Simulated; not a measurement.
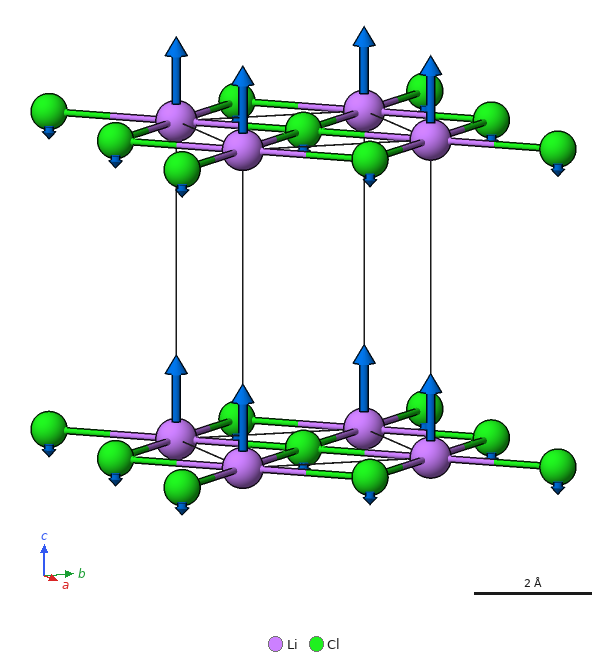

Lattice vibrations of a crystal of LiCl (a generated structure), space group P4/mmm (No. 123), at the zone centre. The optical levels lie at 179, 280 (×2) cm⁻¹. One mode is drawn. The blue arrows give the relative displacements of the atoms. A ball-and-stick model of the cell of the calculation, seen slightly off an axis.

These are results of DFT PBE, scalar-relativistic, plane waves, PAW, not measurements. Set-up: plane-wave cutoff 420 eV; k-point mesh 8 × 8 × 4; occupations fixed; no spin polarisation.

Frequencies are those without the non-analytic (LO–TO) term.

To which level does it belong?

Answer. The level at 179 cm⁻¹. This is the A₂u mode, the lowest optical level, infrared-active by symmetry. The Li sublattice moves against the Cl sublattice, along c; the Cl–Li bond lengths don't change to first order, so for these it is a bending, tilting or sliding motion; the kinetic energy is shared as Li 84 %, Cl 16 %. Its infrared intensity is 1 (D/Å)²/amu.

Cost: the PBE phonon run behind this took 4.1 min of wall time on one thread of Arm Neoverse V1, with a peak memory of 0.59 GiB. The command was `dft run input.yaml --threads 1 --pin off --max-ram 2048MiB --backend cpu --events-out ev --progress --plain --runs-dir out`. The host was shared, and the program was a development build.
